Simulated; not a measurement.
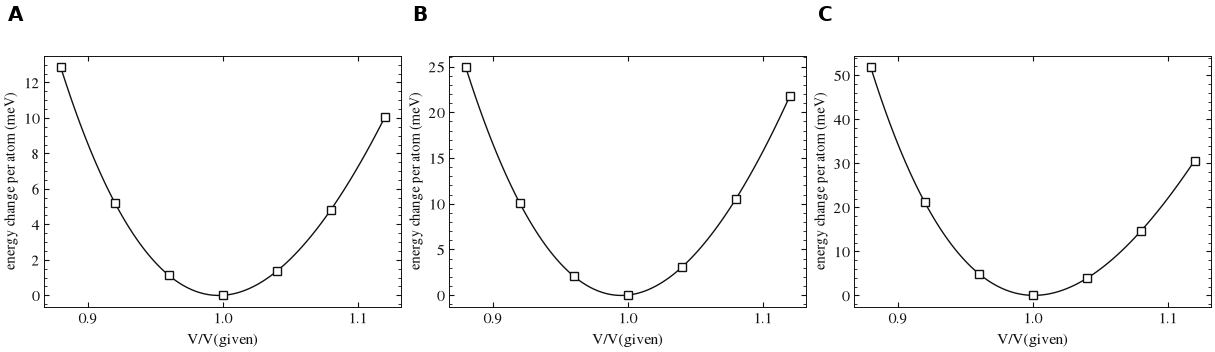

Each panel shows the energy change per atom against V/V(given) for one of these solids: Ba, P6_3/mmc (No. 194), 63.7 Å³/atom; Li, Pm-3m (No. 221), 20.4 Å³/atom; Zn, Pm-3m (No. 221), 18.2 Å³/atom.

Method: plane-wave DFT, scalar-relativistic PAW made under PBE with cores redone for the functional, no dispersion; the given relaxed cell is scaled uniformly, energy at zero smearing counts from the unscaled cell, pressure at the given Fermi-Dirac smearing is positive in compression. Level: PBE, no spin polarisation.

> Which panel belongs to which solid?

A is Li (energy change per atom from 0.00 meV to 12.87 meV, V0 20.38 Å³/atom, B0 12.3 GPa); B is Ba (energy change per atom from 0.00 meV to 24.95 meV, V0 63.44 Å³/atom, B0 8.13 GPa); C is Zn (energy change per atom from 0.00 meV to 51.84 meV, V0 18.18 Å³/atom, B0 48 GPa).

Timing: 21 timed runs behind this (PBE equation of state) took 1.7 to 21 s of wall time each (median 6 s), on one thread (processor not recorded). The program was a development build.
